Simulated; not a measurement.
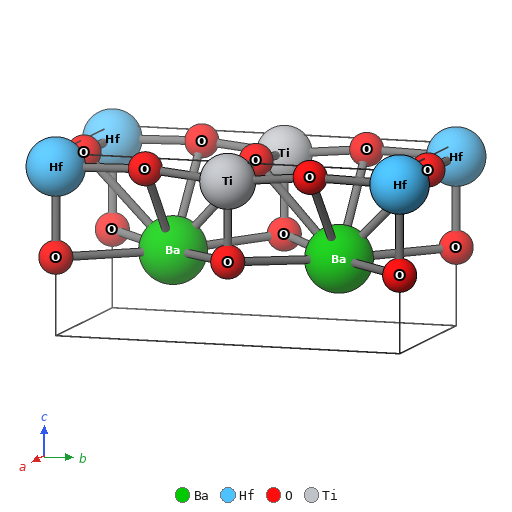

System: Ba₂HfTiO₆, space group Pmm2 (No. 25) (cell built by us, not taken from a database). The picture shows the cell.

Input file:
```
crystal:
  lattice:
    - [4.078633944, 0.0, 0.0]
    - [0.0, 8.0679775598, 0.0]
    - [0.0, 0.0, 4.1297009393]
  atoms:
    - { symbol: Ba, position: [0.5, 0.2586065144, 0.4176242272] }
    - { symbol: Hf, position: [0.0, 0.0, 0.9263872471] }
    - { symbol: O, position: [0.5, 0.0, 0.9296954443] }
    - { symbol: O, position: [0.0, 0.2602351538, 0.9396781507] }
    - { symbol: O, position: [0.0, 0.0, 0.4295234788] }
    - { symbol: Ba, position: [0.5, 0.7413934856, 0.4176242272] }
    - { symbol: Ti, position: [0.0, 0.5, 0.8946407472] }
    - { symbol: O, position: [0.5, 0.5, 0.9320976038] }
    - { symbol: O, position: [0.0, 0.7397648462, 0.9396781507] }
    - { symbol: O, position: [0.0, 0.5, 0.453056743] }
kpoints:
  mp_grid: { grid: [6, 4, 6] }
hamiltonian:
  xc: pbesol
scf:
  occupations: { method: fixed }
phonons:
  method: dfpt
  dielectric: true
  qpoints: [[0, 0, 0]]
  rigid_motions: translations
```

Launched with:
```bash
dft run input.yaml --threads 4 --pin off --max-ram 6451MiB --backend cpu --events-out ev --progress --plain --runs-dir out
```

Computed with an electronic-structure code: Born effective charges by linear response at the zone centre, in units of the proton charge, Cartesian axes of the given cell; DFT, PBEsol, plane waves, PAW. Level: PBEsol, no spin polarisation.

periodic directions 3; potentials PAW; wave cutoff 420 eV; k mesh 6×4×6.

Predict the mean Born effective charge of each atom. The cases: Ba 1; Hf; O 1; O 2; O 3; Ba 2; Ti; O 4; O 5; O 6.

The largest in size is that of Hf, 6.18 e, and the charges add up to 0.00 e. O 4 is the most anisotropic: its diagonal components run from −5.13 to −1.87 e. The Born charge xx, in e, is 2.753 for Ba 1, 6.045 for Hf, −4.765 for O 1, −2.058 for O 2, −1.995 for O 3, 2.753 for Ba 2, 6.492 for Ti, −5.135 for O 4, −2.058 for O 5 and −2.030 for O 6. The Born charge zz, in e, is 2.831 for Ba 1, 5.905 for Hf, −1.990 for O 1, −1.928 for O 2, −4.603 for O 3, 2.831 for Ba 2, 5.197 for Ti, −2.005 for O 4, −1.928 for O 5 and −4.309 for O 6.

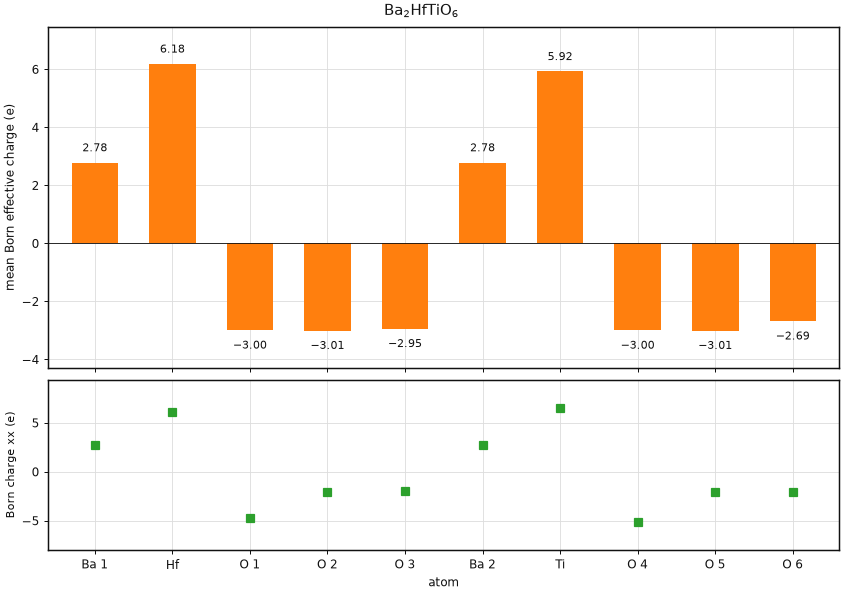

Run time: the PBEsol phonon run behind this needed 9.9 min of wall time on 4 threads of AMD EPYC 7R43 (Zen 3), with a peak memory of 2.9 GiB. The host was shared, and the program was a development build.
